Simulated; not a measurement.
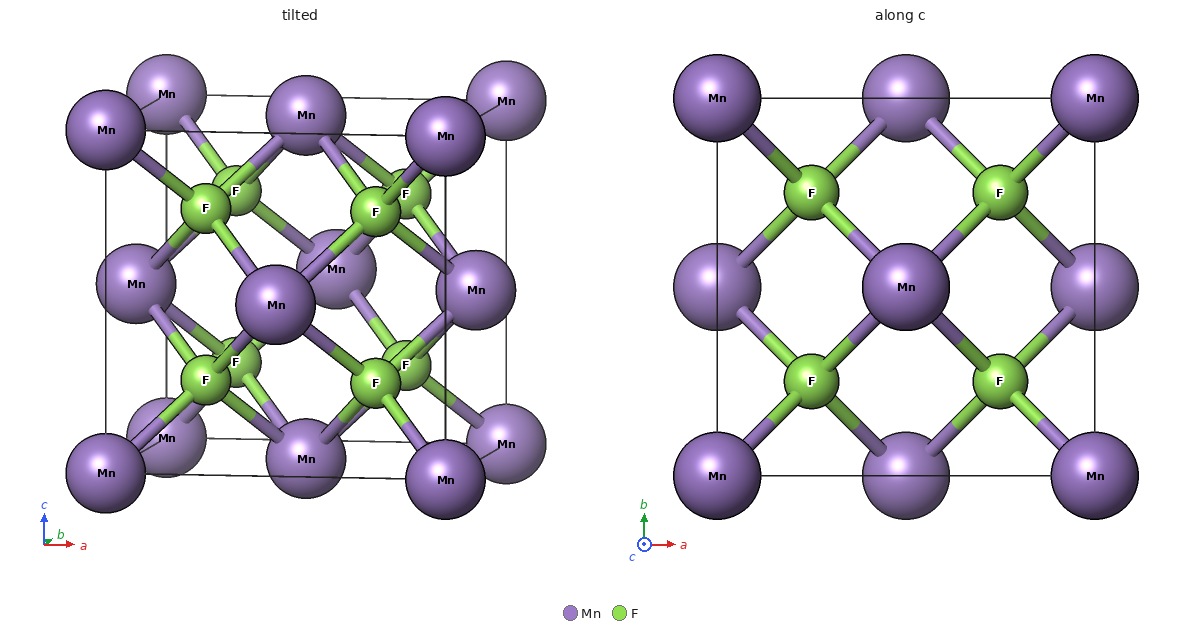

A ball-and-stick rendering, viewed slightly off an axis and along the c axis. Thin lines show the conventional unit cell, with boundary atoms drawn in all their periodic places. Cell: a = 4.96 Å, b = 4.96 Å, c = 4.96 Å, α = 90.00°, β = 90.00°, γ = 90.00°.

Where the cell comes from: a generated cell, made by putting these elements into a known structure type (the compound may or may not exist in this form). No relaxation was applied. It was run through an electronic-structure code as a DFT input.

**Describe the arrangement of the atoms.**

Formula: MnF2. The structure has Fm-3m (No. 225) symmetry and a face-centred cubic lattice. It belongs to the family called fluorite (CaF₂ type). The cell comprises 4 formula units: 4 Mn, 8 F. Mn is surrounded by eight F in a cubic arrangement at about 2.1 Å. Around each F lie four Mn in a tetrahedral arrangement at about 2.1 Å. The bonds build a three-dimensional framework.

Theory: DFT, PAW plane waves, r2SCAN+U. Numerical settings: plane waves up to 500 eV, k-points about 0.37 Å⁻¹ apart, Methfessel-Paxton smearing of 0.043 eV, U_eff = 1.32 eV on Mn d, collinear spins.

**Which atoms carry magnetic moments in this run, and how do they order?**

The state reached is antiferromagnetic. Sizes: Mn 4.3 μB; net moment 0.0 μB in the run's cell of 6 atoms.

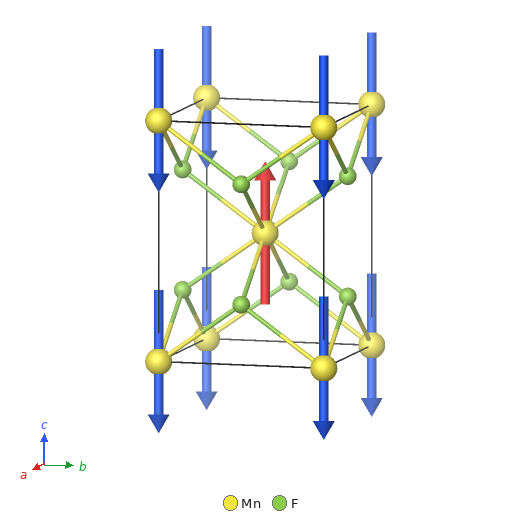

Site moments above 0.25 μB as arrows, small induced ones on non-metal atoms left out (red along the largest or up, blue against, purple across). The run's cell of 6 atoms is drawn in a reduced setting, so axes and origin can differ from the first picture.

**What does the calculation say: metal or gapped?**

An insulator at this level, with a gap of 4.08 eV on the k-mesh.

**How charged are the atoms, by the Bader scheme?**

Mn +1.66 e; F -0.83 e.

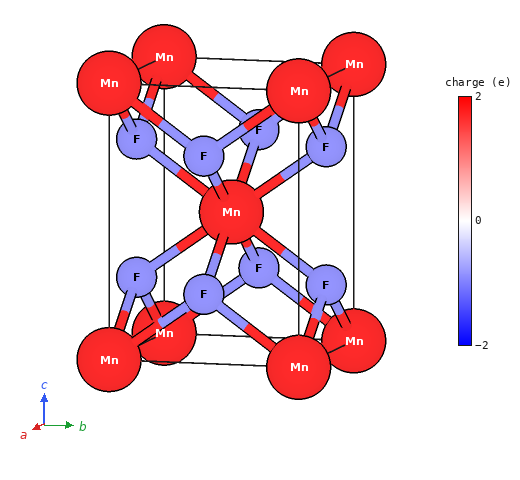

The atoms coloured by those charges. The run's cell of 6 atoms is drawn in a reduced setting, so axes and origin can differ from the first picture.

**Is the structure in equilibrium?**

No. All forces vanish to within 0.01 eV/Å. The pressure is 18.8 GPa, so the cell would expand.

Time and hardware: the run behind this (6 atoms in its input) took 4.4 min of wall time on one thread (processor not recorded). The program was a development build.
